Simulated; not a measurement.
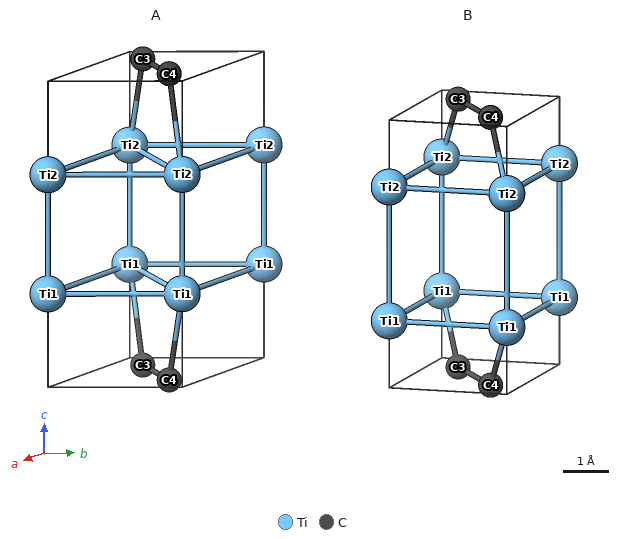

Two geometries of crystalline TiC (built on the random type) (coarse preliminary run), drawn at one scale. One is the start of a relaxation, the other its converged end. A ball-and-stick model of the cell of the calculation, seen from a free direction.

All numbers below come from DFT PBE, scalar-relativistic, plane waves, PAW. Settings: plane-wave cutoff 420 eV; k-point mesh 6 × 6 × 4; occupations gaussian; smearing width 0.1 eV; no spin polarisation; cell and atoms relaxed; force threshold 0.04 eV/Å; at most 70 steps.

> Which geometry has the lower energy?

Structure A is the relaxed one. Case: random cell with space group Cmmm (No. 65). The energy falls by 1359 meV per atom in 13 accepted moves (17 points after the start). The largest force component goes from 10 to 0.0012 eV/Å. The pressure goes from 63.18 to 0.02 GPa. The line search rejected the trial steps at points 9, 15 of the run, counted from 0. The SCF was repeated twice at an unchanged geometry on a basis and grid sized afresh for the cell, which shifted the energy by 43.5 meV per atom at most. The largest moves relative to the cell, 0.40 Å, are those of Ti1 and Ti2. Ti2 goes along −c. By element the largest moves are Ti 0.40 Å, C 0.01 Å. The drawn cell changes as follows: a = b 2.697 → 3.017 Å (+11.9 %), c 6.270 → 7.170 Å (+14.4 %), γ 104.8° → 127.9°; the volume changes by +16.7 %. Some distances before and after: Ti1–Ti2 3.135 → 4.377 Å, Ti1–Ti1 3.292 → 2.648 Å, Ti1–C3 1.770 → 2.284 Å, Ti1–Ti2 (another image) 3.135 → 2.792 Å. Bond angles that change, for instance: Ti1–C3–Ti2 124.6° → 146.7°, Ti1–C3–C4 117.7° → 106.6°, Ti1–C3–C4 62.3° → 73.4°. The space group stays Cmmm (No. 65).

Limits of the set-up: the k-point mesh may be coarse for a cell with partly filled bands.

Timing: the PBE cell relaxation behind this (4 atoms in its input) needed 38 s of wall time on one thread of Intel Xeon 6975P-C (Granite Rapids), with a peak memory of 0.38 GiB. Command: `dft run input.yaml --threads 1 --pin off --max-ram 2560MiB --backend cpu --events-out ev --progress --plain --runs-dir out`. The host was shared, and the program was a development build.
